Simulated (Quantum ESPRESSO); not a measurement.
## Electronic-structure run of Ga6As (part 1 of 2)

- system: Ga6As (P6/mmm, 7 atoms in the cell)
- method: Kohn-Sham DFT of a periodic cell, PBE with D3M, PseudoDojo 0.5 SR PBE standard, no spin polarisation (Quantum ESPRESSO 7.5)

The structure was made by swapping elements on the sites of another compound; it need not be a known phase.

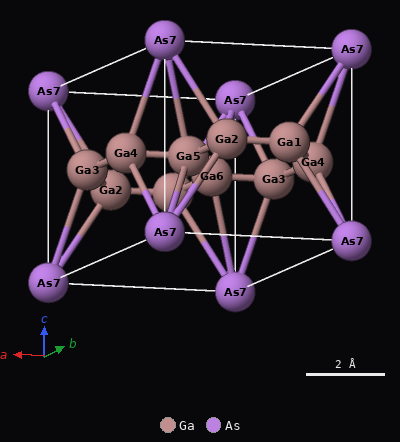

The structure as given in the input (ball-and-stick view of the cell of the calculation, seen at an oblique angle; atoms are numbered from 1 in the order of the input). An atom can appear more than once, as a periodic image.

Input file
```
&CONTROL
  calculation = 'scf'
  prefix = 'pwscf'
  outdir = './tmp'
  pseudo_dir = './pseudo'
  tprnfor = .true.
  tstress = .true.
  disk_io = 'low'
/
&SYSTEM
  ibrav = 0
  nat = 7
  ntyp = 2
  ecutwfc = 84
  nbnd = 60
  occupations = 'smearing'
  smearing = 'mp'
  degauss = 0.00367493
  vdw_corr = 'grimme-d3'
  dftd3_version = 5
/
&ELECTRONS
  conv_thr = 1.4d-09
  electron_maxstep = 120
  mixing_beta = 0.5
  mixing_ndim = 2
/
ATOMIC_SPECIES
Ga    69.7230 Ga.upf
As    74.9216 As.upf
CELL_PARAMETERS bohr
   9.2384471577    0.0000000000    0.0000000000
  -4.6192235789    8.0007299309    0.0000000000
   0.0000000000    0.0000000000    9.9902499221
ATOMIC_POSITIONS bohr
Ga     3.0754497729    0.0000000000    4.9951249610
Ga     6.1629973848    0.0000000000    4.9951249610
Ga    -1.5377248865    2.6634176317    4.9951249610
Ga    -3.0814986924    5.3373122992    4.9951249610
Ga     3.0814986924    5.3373122992    4.9951249610
Ga     1.5377248865    2.6634176317    4.9951249610
As     0.0000000000    0.0000000000    0.0000000000
K_POINTS automatic
5 5 4 0 0 0
```

File bands.in
```
&CONTROL
  calculation = 'bands'
  prefix = 'pwscf'
  outdir = './tmp'
  pseudo_dir = './pseudo'
  disk_io = 'low'
  verbosity = 'high'
/
&SYSTEM
  ibrav = 0
  nat = 7
  ntyp = 2
  ecutwfc = 84
  nbnd = 60
  occupations = 'smearing'
  smearing = 'mp'
  degauss = 0.00367493
  vdw_corr = 'grimme-d3'
  dftd3_version = 5
/
&ELECTRONS
  conv_thr = 1d-08
  electron_maxstep = 120
  mixing_beta = 0.5
  mixing_ndim = 2
  diago_full_acc = .true.
/
ATOMIC_SPECIES
Ga    69.7230 Ga.upf
As    74.9216 As.upf
CELL_PARAMETERS bohr
   9.2384471577    0.0000000000    0.0000000000
  -4.6192235789    8.0007299309    0.0000000000
   0.0000000000    0.0000000000    9.9902499221
ATOMIC_POSITIONS bohr
Ga     3.0754497729    0.0000000000    4.9951249610
Ga     6.1629973848    0.0000000000    4.9951249610
Ga    -1.5377248865    2.6634176317    4.9951249610
Ga    -3.0814986924    5.3373122992    4.9951249610
Ga     3.0814986924    5.3373122992    4.9951249610
Ga     1.5377248865    2.6634176317    4.9951249610
As     0.0000000000    0.0000000000    0.0000000000
K_POINTS crystal
60
 0.0000000000  0.0000000000  0.0000000000 1
 0.0714285714  0.0000000000  0.0000000000 1
 0.1428571429  0.0000000000  0.0000000000 1
 0.2142857143  0.0000000000  0.0000000000 1
 0.2857142857  0.0000000000  0.0000000000 1
 0.3571428571  0.0000000000  0.0000000000 1
 0.4285714286  0.0000000000  0.0000000000 1
 0.5000000000  0.0000000000  0.0000000000 1
 0.4444444444  0.1111111111  0.0000000000 1
 0.3888888889  0.2222222222  0.0000000000 1
 0.3333333333  0.3333333333  0.0000000000 1
 0.2916666667  0.2916666667  0.0000000000 1
 0.2500000000  0.2500000000  0.0000000000 1
 0.2083333333  0.2083333333  0.0000000000 1
 0.1666666667  0.1666666667  0.0000000000 1
 0.1250000000  0.1250000000  0.0000000000 1
 0.0833333333  0.0833333333  0.0000000000 1
 0.0416666667  0.0416666667  0.0000000000 1
 0.0000000000  0.0000000000  0.0000000000 1
 0.0000000000  0.0000000000  0.0833333333 1
 0.0000000000  0.0000000000  0.1666666667 1
 0.0000000000  0.0000000000  0.2500000000 1
 0.0000000000  0.0000000000  0.3333333333 1
 0.0000000000  0.0000000000  0.4166666667 1
 0.0000000000  0.0000000000  0.5000000000 1
 0.0714285714  0.0000000000  0.5000000000 1
 0.1428571429  0.0000000000  0.5000000000 1
 0.2142857143  0.0000000000  0.5000000000 1
 0.2857142857  0.0000000000  0.5000000000 1
 0.3571428571  0.0000000000  0.5000000000 1
 0.4285714286  0.0000000000  0.5000000000 1
 0.5000000000  0.0000000000  0.5000000000 1
 0.4583333333  0.0833333333  0.5000000000 1
 0.4166666667  0.1666666667  0.5000000000 1
 0.3750000000  0.2500000000  0.5000000000 1
 0.3333333333  0.3333333333  0.5000000000 1
 0.2962962963  0.2962962963  0.5000000000 1
 0.2592592593  0.2592592593  0.5000000000 1
 0.2222222222  0.2222222222  0.5000000000 1
 0.1851851852  0.1851851852  0.5000000000 1
 0.1481481481  0.1481481481  0.5000000000 1
 0.1111111111  0.1111111111  0.5000000000 1
 0.0740740741  0.0740740741  0.5000000000 1
 0.0370370370  0.0370370370  0.5000000000 1
 0.0000000000  0.0000000000  0.5000000000 1
 0.5000000000  0.0000000000  0.5000000000 1
 0.5000000000  0.0000000000  0.4285714286 1
 0.5000000000  0.0000000000  0.3571428571 1
 0.5000000000  0.0000000000  0.2857142857 1
 0.5000000000  0.0000000000  0.2142857143 1
 0.5000000000  0.0000000000  0.1428571429 1
 0.5000000000  0.0000000000  0.0714285714 1
 0.5000000000  0.0000000000  0.0000000000 1
 0.3333333333  0.3333333333  0.0000000000 1
 0.3333333333  0.3333333333  0.0833333333 1
 0.3333333333  0.3333333333  0.1666666667 1
 0.3333333333  0.3333333333  0.2500000000 1
 0.3333333333  0.3333333333  0.3333333333 1
 0.3333333333  0.3333333333  0.4166666667 1
 0.3333333333  0.3333333333  0.5000000000 1
```

Launch command:
```bash
OMP_NUM_THREADS=1 pw.x -in pw.in > pw.out
OMP_NUM_THREADS=1 pw.x -in bands.in > bands.out
```

The program's output
```
This program is part of the open-source Quantum ESPRESSO suite
     for quantum simulation of materials; please cite
         "P. Giannozzi et al., J. Phys.:Condens. Matter 21 395502 (2009);
         "P. Giannozzi et al., J. Phys.:Condens. Matter 29 465901 (2017);
         "P. Giannozzi et al., J. Chem. Phys. 152 154105 (2020);
          URL
     in publications or presentations arising from this work. More details at

     Message from routine setup:
     using ibrav=0 with symmetry is DISCOURAGED, use correct ibrav instead

     G-vector sticks info
     --------------------
     sticks:   dense  smooth     PW     G-vecs:    dense   smooth      PW
     Sum        1969    1969    559                76691    76691   11341

     Using Slab Decomposition

     bravais-lattice index     =            0
     lattice parameter (alat)  =       9.2384  a.u.
     unit-cell volume          =     738.4225 (a.u.)^3
     number of atoms/cell      =            7
     number of atomic types    =            2
     number of electrons       =        93.00
     number of Kohn-Sham states=           60
     kinetic-energy cutoff     =      84.0000  Ry
     charge density cutoff     =     336.0000  Ry
     scf convergence threshold =      1.4E-09
     mixing beta               =       0.5000
     number of iterations used =            2  plain     mixing
     Exchange-correlation= PBE
                           (   1   4   3   4   0   0   0)

     celldm(1)=   9.238447  celldm(2)=   0.000000  celldm(3)=   0.000000
     celldm(4)=   0.000000  celldm(5)=   0.000000  celldm(6)=   0.000000

     crystal axes: (cart. coord. in units of alat)
               a(1) = (   1.000000   0.000000   0.000000 )
               a(2) = (  -0.500000   0.866025   0.000000 )
               a(3) = (   0.000000   0.000000   1.081378 )

     reciprocal axes: (cart. coord. in units 2 pi/alat)
               b(1) = (  1.000000  0.577350 -0.000000 )
               b(2) = (  0.000000  1.154701  0.000000 )
               b(3) = (  0.000000 -0.000000  0.924746 )

     PseudoPot. # 1 for Ga read from file:
     Ga.upf
     Pseudo is Norm-conserving + core correction, Zval = 13.0
     Generated using ONCVPSP code by D. R. Hamann
     Using radial grid of 1902 points,  6 beta functions with:
                l(1) =   0
                l(2) =   0
                l(3) =   1
                l(4) =   1
                l(5) =   2
                l(6) =   2

     PseudoPot. # 2 for As read from file:
     As.upf
     Pseudo is Norm-conserving + core correction, Zval = 15.0
     Generated using ONCVPSP code by D. R. Hamann
     Using radial grid of 1358 points,  6 beta functions with:
                l(1) =   0
                l(2) =   0
                l(3) =   1
                l(4) =   1
                l(5) =   2
                l(6) =   2

     atomic species   valence    mass     pseudopotential
     Ga               13.00    69.72300     Ga( 1.00)
     As               15.00    74.92160     As( 1.00)

     24 Sym. Ops., with inversion, found

   Cartesian axes

     site n.     atom                  positions (alat units)
         1        Ga     tau(   1) = (   0.3328968   0.0000000   0.5406888  )
         2        Ga     tau(   2) = (   0.6671032   0.0000000   0.5406888  )
         3        Ga     tau(   3) = (  -0.1664484   0.2882971   0.5406888  )
         4        Ga     tau(   4) = (  -0.3335516   0.5777283   0.5406888  )
         5        Ga     tau(   5) = (   0.3335516   0.5777283   0.5406888  )
         6        Ga     tau(   6) = (   0.1664484   0.2882971   0.5406888  )
         7        As     tau(   7) = (   0.0000000   0.0000000   0.0000000  )

     --------------------------------------------
     DFT-D3 Dispersion Correction (3-body terms):
     --------------------------------------------
       Reference C6 values for interpolation:

         atom   Coordination number   C6
         Ga         0.000           967.50
         Ga         0.960           843.30
         Ga         1.931           515.75
         Ga         2.923           344.63
         As         0.000           525.90
         As         0.989           508.38
         As         1.979           482.50
         As         2.971           448.57

       Values used:

         atom   Coordination number  R0_AB[au]  C6      C8
         Ga         8.846            3.740    344.63  38742.74
         Ga         8.846            3.740    344.63  38742.74
         Ga         8.846            3.740    344.63  38742.74
         Ga         8.846            3.740    344.63  38742.74
         Ga         8.846            3.740    344.63  38742.74
         Ga         8.846            3.740    344.63  38742.74
         As         5.030            3.461    448.57  34550.01

         Molecular C6 ( Ry / a.u.^6 ) =     17571.70

     number of k points=    15  Methfessel-Paxton smearing, width (Ry)=  0.0037
                       cart. coord. in units 2pi/alat
        k(    1) = (   0.0000000   0.0000000   0.0000000), wk =   0.0200000
        k(    2) = (   0.0000000   0.0000000   0.2311866), wk =   0.0400000
        k(    3) = (   0.0000000   0.0000000  -0.4623732), wk =   0.0200000
        k(    4) = (   0.0000000   0.2309401   0.0000000), wk =   0.1200000
        k(    5) = (   0.0000000   0.2309401   0.2311866), wk =   0.2400000
        k(    6) = (   0.0000000   0.2309401  -0.4623732), wk =   0.1200000
        k(    7) = (   0.0000000   0.4618802   0.0000000), wk =   0.1200000
        k(    8) = (   0.0000000   0.4618802   0.2311866), wk =   0.2400000
        k(    9) = (   0.0000000   0.4618802  -0.4623732), wk =   0.1200000
        k(   10) = (   0.2000000   0.3464102   0.0000000), wk =   0.1200000
        k(   11) = (   0.2000000   0.3464102   0.2311866), wk =   0.2400000
        k(   12) = (   0.2000000   0.3464102  -0.4623732), wk =   0.1200000
        k(   13) = (   0.2000000   0.5773503   0.0000000), wk =   0.1200000
        k(   14) = (   0.2000000   0.5773503   0.2311866), wk =   0.2400000
        k(   15) = (   0.2000000   0.5773503  -0.4623732), wk =   0.1200000

     Dense  grid:    76691 G-vectors     FFT dimensions: (  54,  54,  60)

     Initial potential from superposition of free atoms

     starting charge      92.9837, renormalised to      93.0000
     Starting wfcs are   63 randomized atomic wfcs

     Self-consistent Calculation

     iteration #  1     ecut=    84.00 Ry     beta= 0.50
     Davidson diagonalization with overlap
     ethr =  1.00E-02,  avg # of iterations =  9.9

     total energy              =   -1126.17438642 Ry
     estimated scf accuracy    <       1.20179340 Ry

     iteration #  2     ecut=    84.00 Ry     beta= 0.50
     Davidson diagonalization with overlap
     ethr =  1.29E-03,  avg # of iterations =  4.1

     total energy              =   -1126.47462464 Ry
     estimated scf accuracy    <       2.05345628 Ry

     iteration #  3     ecut=    84.00 Ry     beta= 0.50
     Davidson diagonalization with overlap
     ethr =  1.29E-03,  avg # of iterations =  2.1

     total energy              =   -1126.71786861 Ry
     estimated scf accuracy    <       0.03312199 Ry

     iteration #  4     ecut=    84.00 Ry     beta= 0.50
     Davidson diagonalization with overlap
     ethr =  3.56E-05,  avg # of iterations =  7.9

     total energy              =   -1126.72633360 Ry
     estimated scf accuracy    <       0.00434459 Ry

     iteration #  5     ecut=    84.00 Ry     beta= 0.50
     Davidson diagonalization with overlap
     ethr =  4.67E-06,  avg # of iterations =  3.9

     total energy              =   -1126.72718242 Ry
     estimated scf accuracy    <       0.00050269 Ry

     iteration #  6     ecut=    84.00 Ry     beta= 0.50
     Davidson diagonalization with overlap
     ethr =  5.41E-07,  avg # of iterations =  2.1

     total energy              =   -1126.72716925 Ry
     estimated scf accuracy    <       0.00030574 Ry

     iteration #  7     ecut=    84.00 Ry     beta= 0.50
     Davidson diagonalization with overlap
     ethr =  3.29E-07,  avg # of iterations =  2.0

     total energy              =   -1126.72724228 Ry
     estimated scf accuracy    <       0.00021023 Ry

     iteration #  8     ecut=    84.00 Ry     beta= 0.50
     Davidson diagonalization with overlap
     ethr =  2.26E-07,  avg # of iterations =  1.7

     total energy              =   -1126.72727161 Ry
     estimated scf accuracy    <       0.00000557 Ry

     iteration #  9     ecut=    84.00 Ry     beta= 0.50
     Davidson diagonalization with overlap
     ethr =  5.99E-09,  avg # of iterations =  2.1

     total energy              =   -1126.72727294 Ry
     estimated scf accuracy    <       0.00000102 Ry

     iteration # 10     ecut=    84.00 Ry     beta= 0.50
     Davidson diagonalization with overlap
     ethr =  1.10E-09,  avg # of iterations =  2.0

     total energy              =   -1126.72727318 Ry
     estimated scf accuracy    <       0.00000028 Ry

     iteration # 11     ecut=    84.00 Ry     beta= 0.50
     Davidson diagonalization with overlap
     ethr =  3.02E-10,  avg # of iterations =  2.1

     total energy              =   -1126.72727320 Ry
     estimated scf accuracy    <       0.00000035 Ry

     iteration # 12     ecut=    84.00 Ry     beta= 0.50
     Davidson diagonalization with overlap
     ethr =  3.02E-10,  avg # of iterations =  2.0

     total energy              =   -1126.72727328 Ry
     estimated scf accuracy    <       0.00000005 Ry

     iteration # 13     ecut=    84.00 Ry     beta= 0.50
     Davidson diagonalization with overlap
     ethr =  5.53E-11,  avg # of iterations =  2.0

     total energy              =   -1126.72727329 Ry
     estimated scf accuracy    <          5.7E-09 Ry

     iteration # 14     ecut=    84.00 Ry     beta= 0.50
     Davidson diagonalization with overlap
     ethr =  6.10E-12,  avg # of iterations =  2.1

     End of self-consistent calculation
```

The Quantum ESPRESSO run behind this (7 atoms in its input) took 8.1 min of wall time on one thread of AMD EPYC 7R13 (Zen 3). The host was shared with other jobs.
